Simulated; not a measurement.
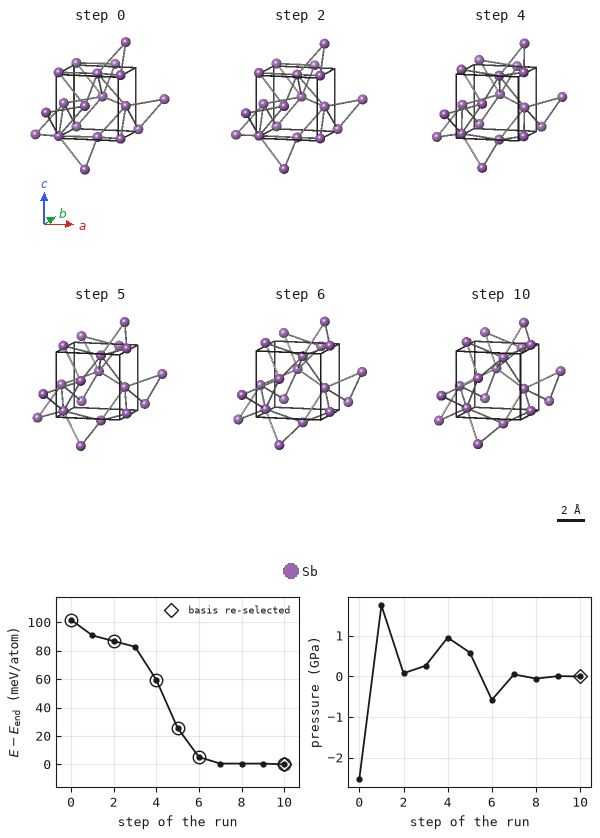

Frames of a relaxation of solid Sb (a generated structure, set up in P2_13), marked on the history of the run. The picture is a ball-and-stick view of the cell of the calculation, seen slightly off an axis.

The calculation used an electronic-structure code, DFT PBE, scalar-relativistic, plane waves, PAW.

Input file:
```yaml
crystal:
  lattice:
    - [4.93017856, 0.0, 0.0]
    - [0.0, 4.93017856, 0.0]
    - [0.0, 0.0, 4.93017856]
  atoms:
    - { symbol: Sb, position: [0.02999999, 0.02999999, 0.02999999] }
    - { symbol: Sb, position: [0.47000001, 0.97000001, 0.52999999] }
    - { symbol: Sb, position: [0.52999999, 0.47000001, 0.97000001] }
    - { symbol: Sb, position: [0.97000001, 0.52999999, 0.47000001] }
basis:
  ecutwfc: 420
kpoints:
  mp_grid: { grid: [10, 10, 10] }
hamiltonian:
  xc: pbe
scf:
  occupations: { method: gaussian, width: 0.1 }
output:
  forces: true
  stress: true
  eigenvalues: true
  write_density: true
  write_potential: true
  elf: true
  volumetric_format: npy
relax:
  adjacent_minimum: "off"
  f_tol: 0.01
  max_steps: 80
  cell: { stress_tol: 0.05 }
```

Run as
```bash
dft run input.yaml --threads 1 --pin off --max-ram 2048MiB --backend cpu --events-out ev --progress --plain --runs-dir out
```

**What happens along the run?**

The largest moves relative to the cell, 0.84 Å, are those of Sb1, Sb2, Sb3 and Sb4. Sb1 goes along [1 1 1]. Cell: a = b = c 4.930 → 5.112 Å (+3.7 %). Volume +11.5 %. Some distances before and after: Sb1–Sb2 3.297 → 3.130 Å. Among the angles between lasting bonds that change: Sb2–Sb1–Sb3 68.5° → 99.6°, Sb2–Sb1–Sb3 118.9° → 99.6°, Sb2–Sb1–Sb4 128.2° → 146.4°. The space group (tolerance 0.01 Å) goes from P2_13 (No. 198) to P4_332 (No. 212). The energy falls by 102 meV per atom in 9 accepted moves (10 points after the start). The largest force component goes from 0.095 to under 0.0001 eV/Å. The pressure goes from −2.52 to 0.00 GPa. The SCF was repeated once at an unchanged geometry on a basis and grid sized afresh for the cell, which shifted the energy by 0.5 meV per atom at most. Cost: 3.7 min on 1 thread of Intel(R) Xeon(R) Platinum 8488C (Sapphire Rapids), on a shared host, peak memory 0.66 GiB. Energy changes below include the shifts from bases selected anew. From step 0 to 2: Sb atoms move most (0.04 Å), volume −4.0 %, energy −15.0 meV per atom. From step 2 to 4: Sb atoms move most (0.25 Å), volume +5.7 %, energy −27.3 meV per atom. From step 4 to 5: Sb atoms move most (0.20 Å), volume +5.4 %, energy −33.9 meV per atom. From step 5 to 6: Sb atoms move most (0.20 Å), volume +5.1 %, energy −20.4 meV per atom. From step 6 to 10: Sb atoms move most (0.13 Å), volume −0.9 %, energy −5.1 meV per atom.
